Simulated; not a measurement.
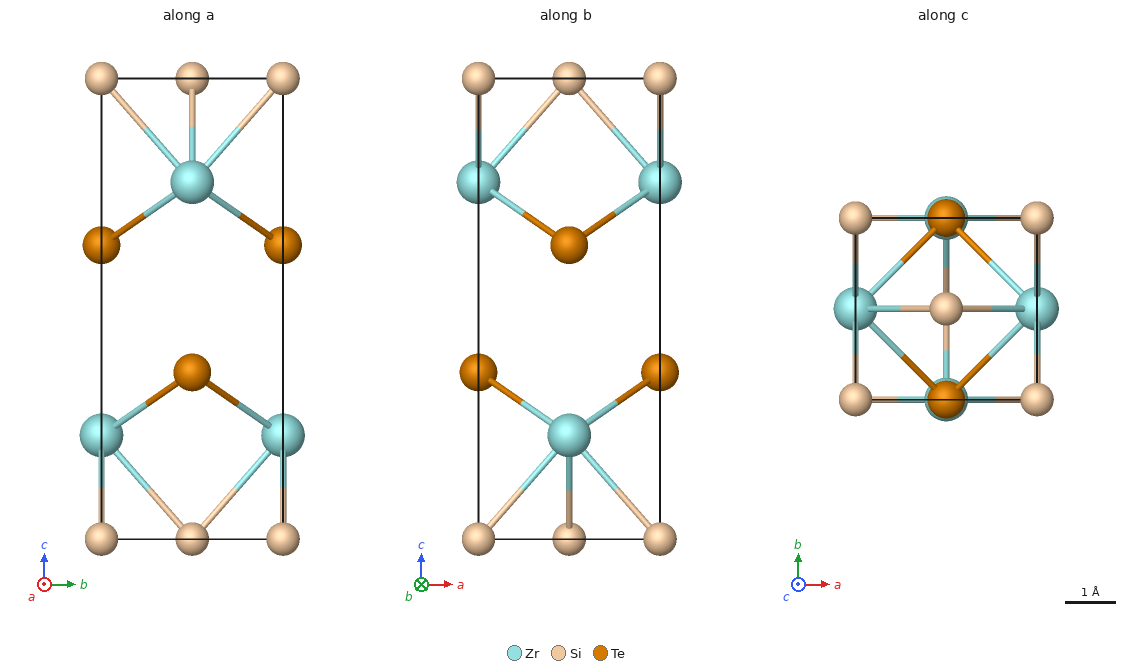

A ball-and-stick picture of a crystal structure, seen along the a axis, along the b axis and along the c axis. The outline marks the conventional unit cell.

Edges and angles: a = 3.664 Å, b = 3.664 Å, c = 9.294 Å, α = 90.00°, β = 90.00°, γ = 90.00°.

Sticks join Si–Zr up to 3.50 Å, Te–Zr up to 3.64 Å (cut-off distances).

The composition is ZrSiTe.

### What is the Hermann-Mauguin symbol of the space group?

P4/nmm (No. 129), with Zr on 2c, Si on 2a and Te on 2c.

### Which textbook structure type do you recognise?

PbFCl type.

### Describe the connectivity.

The contacts within bonding distance build ZrSiTe layers parallel to (001).

Starting structure: a structure type known for this compound. Earlier steps of the study may have refined or changed the cell and positions. The program was used for an electronic-structure calculation on it.

At this level of theory the cell isn't at rest (compressed, at 5 GPa), so its distances can differ from those at equilibrium, the more so the softer the solid.

Cost: the PBE single point with spin-orbit coupling behind this (6 atoms in its input) needed 2.3 min (wall time) on 8 threads of Arm Neoverse V2, with a peak memory of 5.1 GiB. The host was shared, so the time is rough. The program was a development build.
